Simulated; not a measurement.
Rh (P6_3/mmc, No. 194): the geometry relaxed with DFT PBE, scalar-relativistic, plane waves, PAW; the starting structure was generated, so it need not be a known form of this composition.

```yaml
crystal:
  lattice:
    - [2.72471, 0.00000, 0.00000]
    - [-1.36236, 2.35967, 0.00000]
    - [0.00000, 0.00000, 4.38469]
  atoms:
    - { symbol: Rh, position: [0.33333, 0.66667, 0.75000] }
    - { symbol: Rh, position: [0.66667, 0.33333, 0.25000] }
```

Q: What will a HAADF-like image along [101] show? Simulated incoherent Z contrast: every atom adds Z^1.7 spread by a probe of 0.50 Å full width; channelling and multiple scattering are left out. Shot noise was added.

A: The columns repeat on a centred rectangular net of 2.31 × 4.72 Å (plane group c2mm). All columns are alike (Rh). The shortest distance between visible columns is 0.79 Å in projection. Along the beam the structure repeats every 5.16 Å (by the cell; the image doesn't show it).

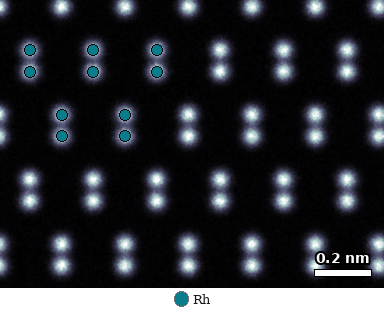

The simulated image, with the columns of the model marked in one corner.

Run time: a run of the PBE cell relaxation behind this (2 atoms in its input) needed 35 s (wall time) on one thread of Arm Neoverse V2. Command: `dft run input.yaml --threads 1 --pin off --max-ram 2560MiB --backend cpu --events-out ev --progress --plain --runs-dir out`. The host was shared, and the program was a development build.
